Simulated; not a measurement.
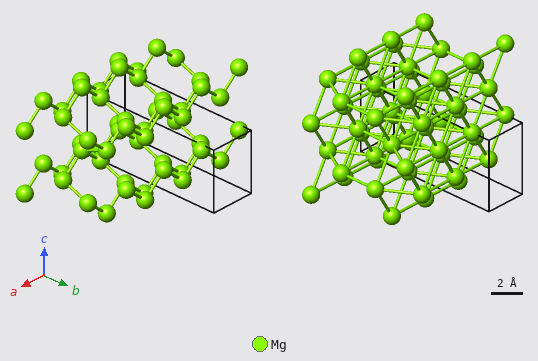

Two geometries of crystalline Mg (built on the black phosphorus_64 type) (coarse preliminary run), drawn at one scale. One is the start of a relaxation, the other its converged end. A ball-and-stick model of the conventional cell (2 times the calculation's cell), repeated 3 × 1 × 2 with one cell outlined, seen from a free direction. Lengths and directions refer to the drawn axes.

The calculation used DFT PBEsol, scalar-relativistic, plane waves, PAW. (plane-wave cutoff 420 eV; k-point mesh 6 × 6 × 4; occupations gaussian; smearing width 0.1 eV; no spin polarisation; cell and atoms relaxed; force threshold 0.04 eV/Å; at most 70 steps)

**Which of the two is the end point?**

The right one is the relaxed one. Case: black phosphorus type (Cmce, No. 64). Over 7 accepted moves (8 points after the start) the energy falls by 1279 meV per atom. The largest force component goes from 3.2 to 0.00066 eV/Å. The pressure goes from 16.49 to 0.01 GPa. The SCF was repeated once at an unchanged geometry on a basis and grid sized afresh for the cell, which shifted the energy by 0.4 meV per atom at most. The largest moves relative to the cell, 0.62 Å, are those of Mg atoms. The volume changes by +2.1 %, with a 3.547 → 3.145 Å (−11.3 %), b 11.253 → 11.419 Å (+1.5 %), c 4.694 → 5.327 Å (+13.5 %). Some distances before and after: Mg–Mg 3.945 → 3.109 Å, Mg–Mg 2.324 → 3.093 Å, Mg–Mg 2.362 → 3.027 Å, Mg–Mg 3.652 → 3.093 Å. New near contacts form: Mg–Mg (3.95 → 3.11 Å). Among the angles between lasting bonds that change: Mg–Mg–Mg 99.5° → 61.1°, Mg–Mg–Mg 103.4° → 90.0°. The space group (tolerance 0.01 Å) goes from Cmce (No. 64) to Fmmm (No. 69).

The PBEsol cell relaxation behind this (4 atoms in its input) took 35 s of wall time on one thread (processor not recorded). The program was a development build.
